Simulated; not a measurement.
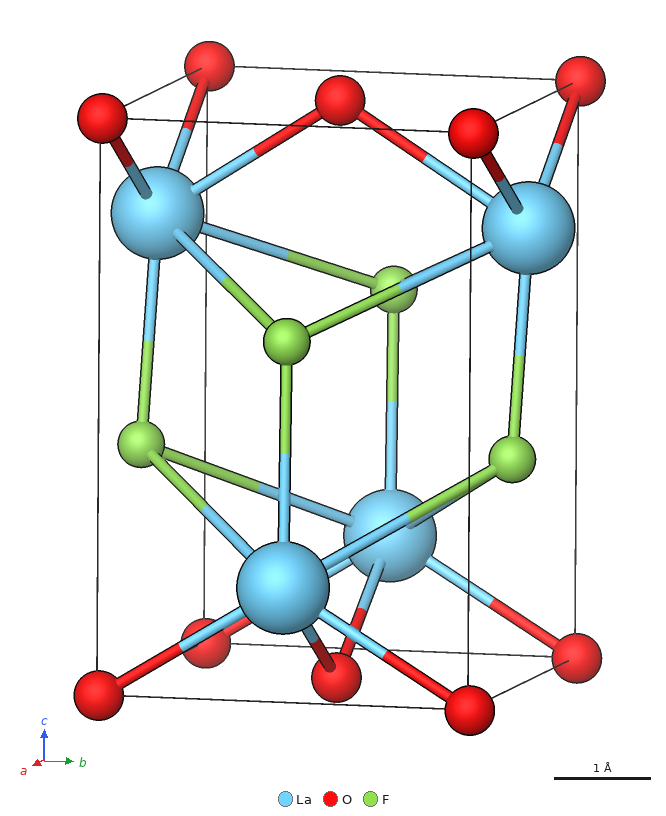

A ball-and-stick rendering, viewed slightly off an axis. Atoms at the boundary of the unit cell (the box) are drawn once for each face, edge or corner they touch.

Cell parameters: a = 4.057 Å, b = 4.044 Å, c = 6.080 Å, α = 89.98°, β = 91.30°, γ = 89.70°.

Q: What is the chemical formula?

A: LaOF. The cell holds 2 La, 2 O, 2 F, counting shared atoms by their share.

Q: What pseudo-symmetry does the cell have?

A: It is a distorted form of a primitive tetragonal structure, space group P4/nmm (No. 129) within 0.45 Å: PbFCl type.

Origin of the cell: a structure type known for this compound. The cell was then strained or its atoms displaced on purpose. The program was used for an electronic-structure calculation on it.

At this level of theory the cell isn't at rest (force components up to 1.6 eV/Å), so its distances can differ from those at equilibrium, the more so the softer the solid.

The PBE single point behind this (6 atoms in its input) took 20 s (wall time) on 4 threads of Arm Neoverse N1, with a peak memory of 0.58 GiB. The host was shared, and the program was a development build.
